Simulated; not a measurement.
# NiF2: the cost of one run

Computed with an electronic-structure code (reference: DFT PBE, plane waves, PAW, scalar-relativistic, collinear spin, unless a step's input says otherwise).

1 further run of the same task is left out (it didn't finish).

## Step 1: Starting point

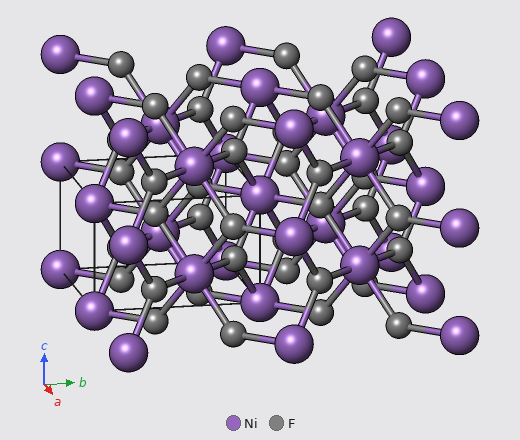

The starting structure, seen slightly off an axis (nickel purple, fluorine grey). 2×2×2 cells are drawn. Atoms on the faces are drawn again on the opposite ones.

Structure file:

```
CELL_PARAMETERS angstrom
4.65829 0.00000 0.00000
0.00000 4.65829 0.00000
0.00000 0.00000 3.06214
ATOMIC_POSITIONS crystal
Ni 0.00000 0.00000 0.00000
Ni 0.50000 0.50000 0.50000
F 0.30400 0.30400 0.00000
F 0.69600 0.69600 0.00000
F 0.80400 0.19600 0.50000
F 0.19600 0.80400 0.50000
```

## Step 2: Reference

Input file input.yaml:

```yaml
crystal:
  lattice:
    - [4.65829345, 0.0, 0.0]
    - [0.0, 4.65829345, 0.0]
    - [0.0, 0.0, 3.06213701]
  atoms:
    - { symbol: Ni, position: [0.0, 0.0, 0.0], spin: 1.6 }
    - { symbol: Ni, position: [0.5, 0.5, 0.5], spin: -1.6 }
    - { symbol: F, position: [0.304, 0.304, 0.0] }
    - { symbol: F, position: [0.696, 0.696, 0.0] }
    - { symbol: F, position: [0.804, 0.196, 0.5] }
    - { symbol: F, position: [0.196, 0.804, 0.5] }
kpoints:
  mp_grid: { grid: [4, 4, 6], shift: [0, 0, 0] }
magnetization:
  spin_polarized: true
scf:
  occupations: { method: fermi_dirac, width: 0.0969 }
hamiltonian:
  pseudopotentials: { kind: paw }
  xc: pbe
basis:
  ecutwfc: 420
output:
  forces: true
  stress: true
  eigenvalues: true
  write_density: true
  write_potential: true
  elf: true
  volumetric_format: npy
relax:
  max_steps: 40
  cell: {}
```

On the command line:

```console
> dft run input.yaml --threads 1 --pin off --max-ram 2560MiB --backend cpu --events-out ev --progress --plain --runs-dir out
```

What time and memory should one allow on 1 thread of AMD EPYC 7R13 (Zen 3), shared host?

About 65 s, with a peak of 0.51 GiB.
